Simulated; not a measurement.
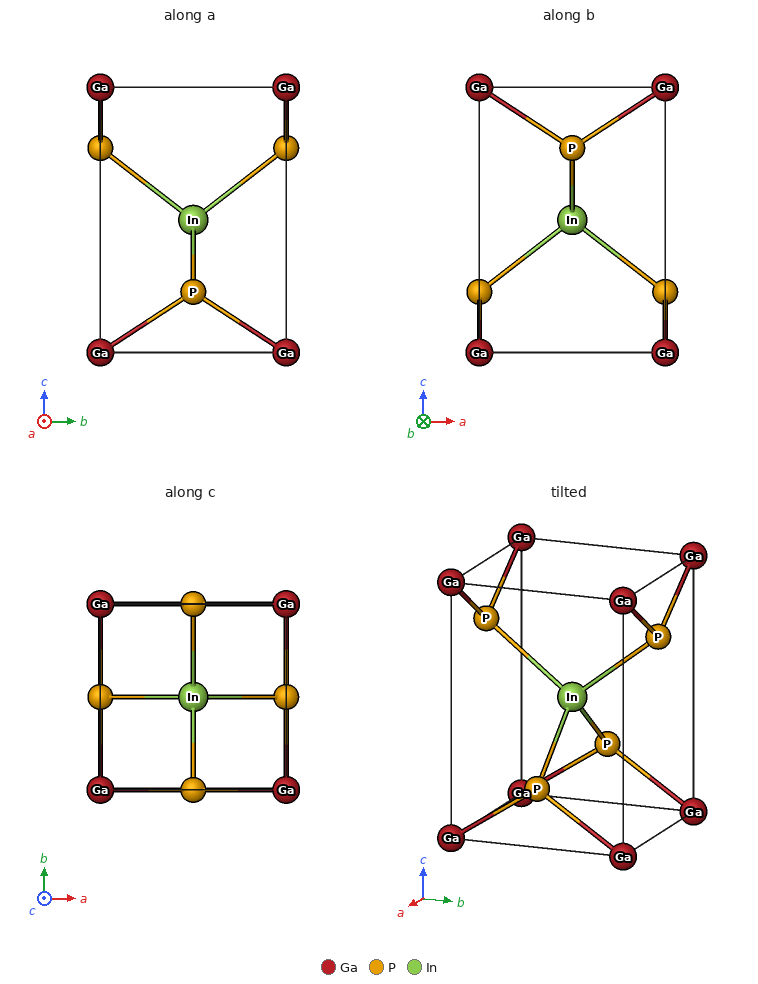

The image is a ball-and-stick drawing of a crystal, viewed along the a axis, along the b axis, along the c axis and slightly off an axis. Thin lines show the conventional unit cell, with boundary atoms drawn in all their periodic places.

Lattice parameters: a = 4.004 Å, b = 4.004 Å, c = 5.713 Å, α = 90.00°, β = 90.00°, γ = 90.00°.

Record the structure as a table of Wyckoff sites, with free fractional coordinates to two decimals.

Answer. Space group P-4m2 (No. 115).
```json
{"atom": "Ga", "site": "1a", "x": "0.00", "y": "0.00", "z": "0.00"}
{"atom": "P", "site": "2g", "x": "0.00", "y": "0.50", "z": "0.23"}
{"atom": "In", "site": "1c", "x": "0.50", "y": "0.50", "z": "0.50"}
```

The starting point was a structure type filled with these elements by a generator (whether the compound takes this form wasn't checked). Earlier steps of the study may have refined or changed the cell and positions. The program was used for an electronic-structure calculation on it.

Run time: the run behind this (4 atoms in its input) took 2.5 min (wall time) on 2 threads of Arm Neoverse V1. Command: `dft run input.yaml --threads 2 --pin off --max-ram 2211MiB --backend cpu --events-out ev --progress --plain --runs-dir out`. The host was shared, and the program was a development build.
